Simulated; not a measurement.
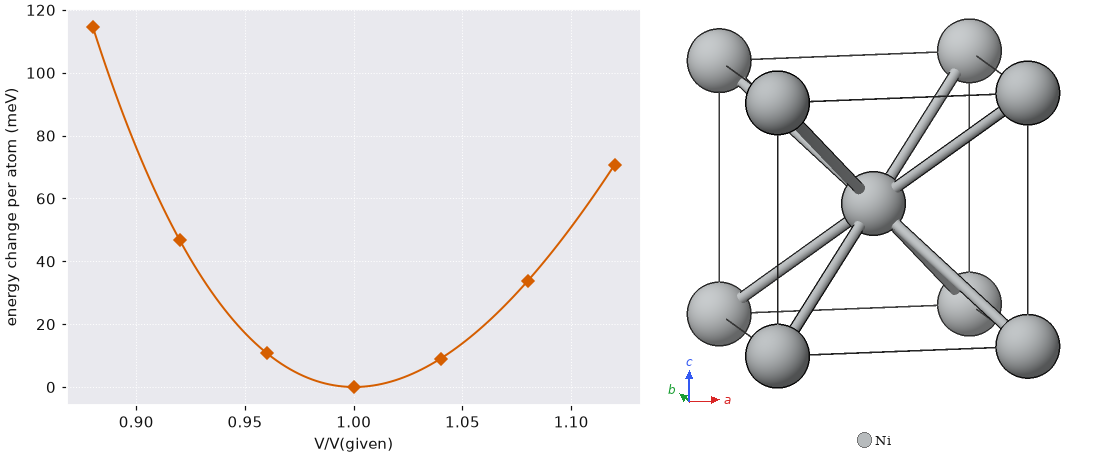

Plotted: energy change per atom against V/V(given) for Ni, space group Im-3m (No. 229). The conventional cell is drawn beside the plot.

Structure:
```
Ni
1.0
    -1.41412    1.41412    1.41412
     1.41412   -1.41412    1.41412
     1.41412    1.41412   -1.41412
Ni
1
Direct
  0.00000 0.00000 0.00000
```

Calculation: plane-wave DFT, scalar-relativistic PAW made under PBE with cores redone for the functional, no dispersion; the given relaxed cell is scaled uniformly, energy at zero smearing counts from the unscaled cell, pressure at the given Fermi-Dirac smearing is positive in compression. Level: RPBE, spin-polarised. The state reached is ferromagnetic.

- wave cutoff: 420 eV
- smearing width: 0.05 eV
- k mesh: 18×18×18

V(given) is 11.31 Å³/atom.

From this curve and the settings, what does the calculation give for the pressure and largest site moment at the same points?

The pressure falls from 30.48 GPa at V/V(given) 0.88 to −14.83 GPa at 1.12, and changes sign near 1.00. The largest site moment rises from 0.55 μB at V/V(given) 0.88 to 0.66 μB at 1.12.

```json
{"V/V(given)": "0.88", "pressure (GPa)": "30.48", "largest site moment (μB)": "0.55"}
{"V/V(given)": "0.92", "pressure (GPa)": "17.96", "largest site moment (μB)": "0.59"}
{"V/V(given)": "0.96", "pressure (GPa)": "8.00", "largest site moment (μB)": "0.61"}
{"V/V(given)": "1.00", "pressure (GPa)": "0.12", "largest site moment (μB)": "0.62"}
{"V/V(given)": "1.04", "pressure (GPa)": "-6.09", "largest site moment (μB)": "0.64"}
{"V/V(given)": "1.08", "pressure (GPa)": "-10.98", "largest site moment (μB)": "0.65"}
{"V/V(given)": "1.12", "pressure (GPa)": "-14.83", "largest site moment (μB)": "0.66"}
```

Caveats: search for a lower magnetic state is off.

Run times: 7 timed runs behind this (RPBE equation of state) took 3.2 to 5.2 s of wall time each (median 3.5 s), on 2 threads of Arm Neoverse V2. The hosts were shared, so the times are rough. The program was a development build.
